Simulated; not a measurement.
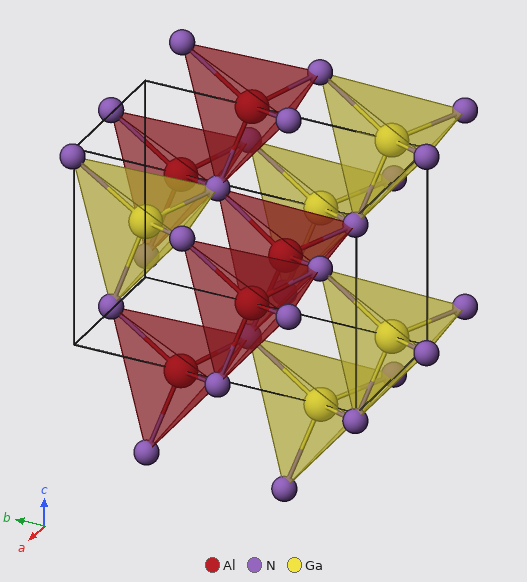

Structure drawing (polyhedral), viewed from a general direction. The conventional unit cell is outlined; an atom on or near a face, edge or corner is repeated at each equivalent position. Some neighbours outside the box are added.

AlGaN₂, space group Pmn2_1 (No. 31), a = 3.13 Å, b = 6.27 Å, c = 4.43 Å, α = 90.00°, β = 90.00°, γ = 90.00°.

Method used: difference of finished runs, DFT, PBE0, plane waves, PAW. It ran with plane-wave cutoff 420 eV.

Question: What does the calculation say: metal or gapped?

Answer: An insulator at this level, with a gap of 4.74 eV.

The structure comes from a structure type filled with these elements by a generator (whether the compound takes this form wasn't checked). Earlier steps of the study, as a rule a relaxation of our own, may have changed the cell and positions, so they can lie some per cent off the listed ones. The program was used for an electronic-structure calculation on it.
